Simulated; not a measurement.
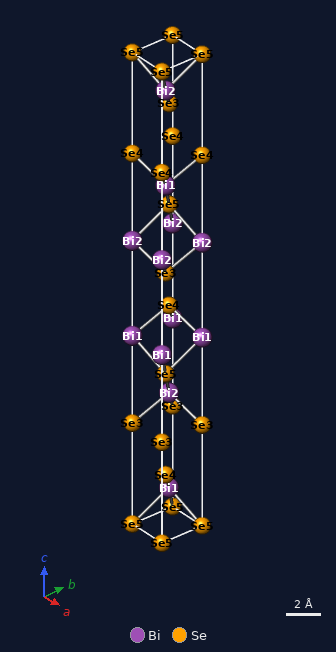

This is a crystal of Bi₂Se₃ (built on the tetradymite type). Style: ball-and-stick. Shown: the conventional cell (3 times the calculation's cell), slightly off an axis. Lengths and directions refer to the drawn axes.

Theory: DFT, PBE, plane waves, PAW. Set-up: plane-wave cutoff 420 eV; k-point mesh 8 × 8 × 8; occupations fermi dirac; smearing width 0.02 eV; no spin polarisation.

Now this is done to it. The cell is strained by −2.2 % along c and +2.0 % across it (volume +1.7 %) and the Bi atoms are displaced by 0.01 Å relative to the cell: Bi2 0.01 Å along −c. No relaxation follows.

**What is the effect?**

It lowers the energy by 1.5 meV per atom. Pressure: 2.1 GPa before, 1.0 GPa after. The principal stresses (compression positive) are 1.9 GPa along c and 0.5 GPa across it. The largest forces, 0.16 eV/Å, act on Se3 and Se4; on Se3 it points along −c. Among the bonded contacts that change: Bi–Se 2.854 → 2.872 Å, Bi–Se 3.074 → 3.091 Å. The space group stays R-3m (No. 166).

The changed structure in the same view:

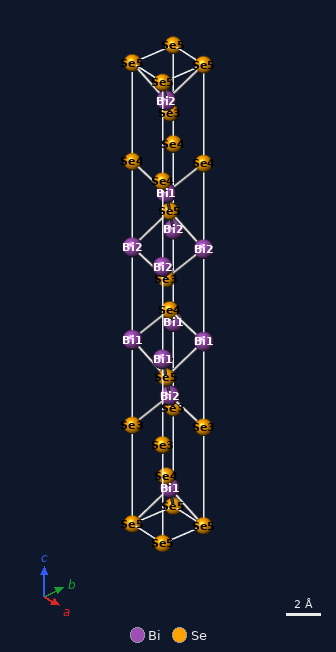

Limits of the set-up: without a dispersion correction the spacing of layers or molecules that only dispersion holds together is unreliable.

Run times: of two timed runs behind this (PBE single point; inputs of 5 atoms), the shorter took 8.7 s of wall time and the longer 9.2 s, on 2 threads of AMD EPYC 7R13 (Zen 3). Launch command: `dft run input.yaml --threads 2 --pin off --max-ram 29491MiB --backend cpu --events-out ev --progress --plain --runs-dir out`. The hosts were shared, and the program was a development build.
